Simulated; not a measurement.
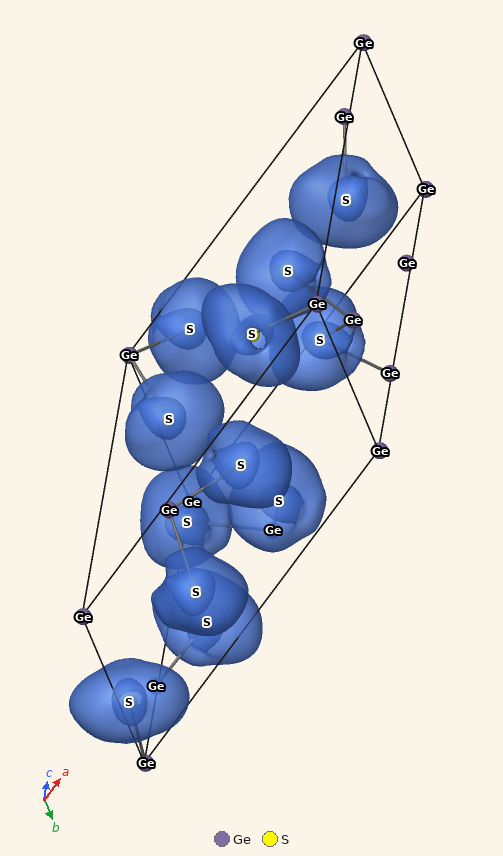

The picture shows: GeS₂. Isosurface of the ELF at 0.7 (blue), seen at an oblique angle. Only the valence region is drawn (cores and ρ < 0.01 e/Å³ removed). Sticks mark near contacts.

Space group Fdd2; computed pressure about 2 GPa in this cell.

The calculation used an electronic-structure code, DFT, PBE, plane-wave PAW, default files, scalar-relativistic, frozen cores.

In a PAW calculation such maps are meaningful between the atoms, not at the nuclei.

Input

```
crystal:
  lattice:
    - [0.0, 11.17, 3.4643]
    - [5.83, 0.0, 3.4643]
    - [5.83, 11.17, 0.0]
  atoms:
    - { symbol: Ge, position: [0.005960551, 0.005960551, -0.005960551] }
    - { symbol: Ge, position: [0.255960551, 0.255960551, 0.244039449] }
    - { symbol: Ge, position: [0.0033322975, 0.9715588285, 0.2744803579] }
    - { symbol: Ge, position: [0.9715588285, 0.0033322975, 0.7506285161] }
    - { symbol: Ge, position: [0.4993714839, 0.9755196421, 0.2784411715] }
    - { symbol: Ge, position: [0.9755196421, 0.4993714839, 0.2466677025] }
    - { symbol: S, position: [0.2348458715, 0.1780730733, 0.9159362296] }
    - { symbol: S, position: [0.1780730733, 0.2348458715, 0.6711448255] }
    - { symbol: S, position: [0.5788551745, 0.3340637704, 0.0719269267] }
    - { symbol: S, position: [0.3340637704, 0.5788551745, 0.0151541285] }
    - { symbol: S, position: [0.6608002626, 1.0239388255, 0.3019273646] }
    - { symbol: S, position: [1.0239388255, 0.6608002626, 0.0133335473] }
    - { symbol: S, position: [0.2366664527, 0.9480726354, 0.2260611745] }
    - { symbol: S, position: [0.9480726354, 0.2366664527, 0.5891997374] }
    - { symbol: S, position: [0.7522927939, 0.6131974962, 0.5040241029] }
    - { symbol: S, position: [0.6131974962, 0.7522927939, 0.130485607] }
    - { symbol: S, position: [0.119514393, 0.7459758971, 0.6368025038] }
    - { symbol: S, position: [0.7459758971, 0.119514393, 0.4977072061] }
kpoints:
  mp_grid: { grid: [6, 6, 6] }
scf:
  occupations: { method: fermi_dirac, width: 0.02 }
hamiltonian:
  xc: pbe
  pseudopotentials: { kind: paw, frozen_core: stored }
output:
  forces: true
  stress: true
  populations: true
  efg: { quadrupole_moments_barn: { Ge: -0.196, S: -0.0694 } }
  write_density: true
  write_potential: true
  elf: true
  volumetric_format: npy
relax:
  f_tol: 0.02
  max_steps: 60
```

Command:

```sh
dft run input.yaml --threads 4 --pin off --max-ram 8192MiB --backend cpu --events-out ev --progress --plain --runs-dir out
```

The fields are those of the relaxed geometry.

> Identify the bonds, lone pairs and shells in this picture.

The surface consists of twelve regions on S in which the atom's valence shell and bonds are merged, counted in one cell of 18 atoms. Regions shared between cells count once. Profiles from the grid: Ge–S (2.23 Å): the ELF peaks at about 0.85 in the valence shell of S, 0.9 Å from its nucleus, and is about 0.75 at the midpoint.

> Does the calculation make it a metal, or give it a gap?

It is gapped, with a Kohn–Sham gap of 2.3 eV on the k-point mesh (the band edges may lie off the mesh, which would make the gap smaller).

Cost: the run behind this (18 atoms in its input) took 65 s (wall time) on 4 threads of AMD EPYC 9R45 (Zen 5), with a peak memory of 2.6 GiB. The host was shared with other jobs. The program was a development build.
